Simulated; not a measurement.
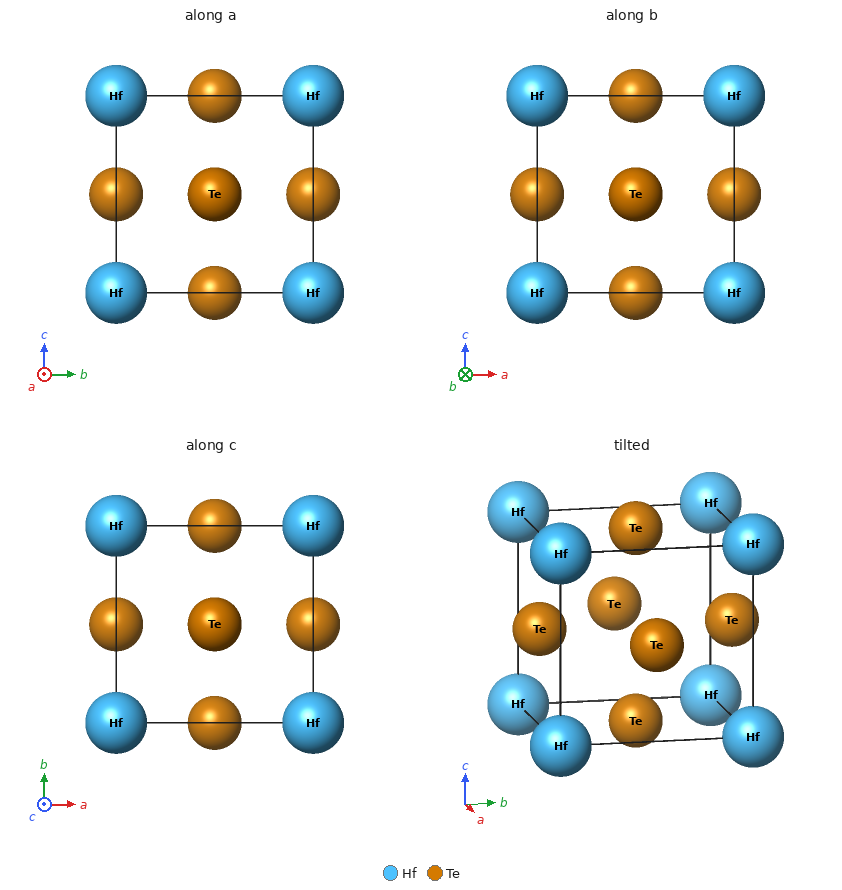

Structure drawing (spheres-only), viewed along the a axis, along the b axis, along the c axis and slightly off an axis. The edges of the conventional unit cell are marked.

Lattice parameters: a = 4.738 Å, b = 4.738 Å, c = 4.738 Å, α = 90.00°, β = 90.00°, γ = 90.00°.

Record the structure as a table of Wyckoff sites.

Answer. Space group Pm-3m (No. 221).
| atom | site | x | y | z |
| --- | --- | --- | --- | --- |
| Hf | 1a | 0.0000 | 0.0000 | 0.0000 |
| Te | 3c | 0.0000 | 0.5000 | 0.5000 |

Starting structure: a structure type filled with these elements by a generator (whether the compound takes this form wasn't checked). The geometry was optimised with DFT PBE, scalar-relativistic, plane waves, PAW.

Time and hardware: the PBE cell relaxation behind this (4 atoms in its input) took 30 s on one thread of Intel Xeon 6975P-C (Granite Rapids), with a peak memory of 0.53 GiB. The host was shared, so the time is rough. The program was a development build.
